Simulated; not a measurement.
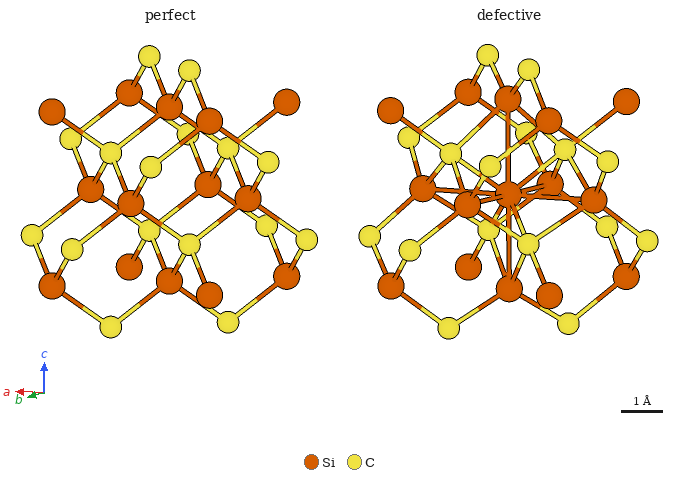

Left: perfect SiC. Right: the same region with one point defect, after relaxing the atoms in a supercell of 64 sites. The picture is a ball-and-stick view of the atoms within 3.8 Å of one point, seen from a free direction.

Computed with DFT, PBEsol, PAW, plane waves. (plane-wave cutoff 420 eV; k-point mesh 1 × 1 × 1; mesh shifted by (0.25, 0.25, 0.25); collinear spin) Fermi-Dirac smearing of 0.01 eV. A uniform background neutralises the charged cell. The axes drawn are those of the host's conventional cell.

Question: What kind of defect was made?

Answer: An extra silicon atom is put between the host's atoms (an interstitial).

The charge state of the cell is −1.

Question: How does the lattice respond?

Answer: The Si atom starts at a place that has, in the undisturbed host, about 4 C at 1.89 Å, 6 Si at 2.18 Å around it and ends with 4 C at 1.83 to 1.85 Å. Of the host's atoms, a silicon atom moves furthest from its site, by 0.20 Å. The cell's net moment is 1.00 μB.

Limits of the set-up: the cell is charged, on a uniform background, and energies carry no finite-size correction.

Timing: the PBEsol relaxation behind this (65 atoms in its input) needed 4.2 s of wall time on one NVIDIA GB200 GPU, with 8 threads of Arm Neoverse V2. Command: `dft run in.yaml --threads 8 --pin off --max-ram 118750MiB --runs-dir r --events-out ev --progress --plain --backend cuda --devices 0, --max-vram 170GiB`. The machine was shared with other jobs. The program was a development build.
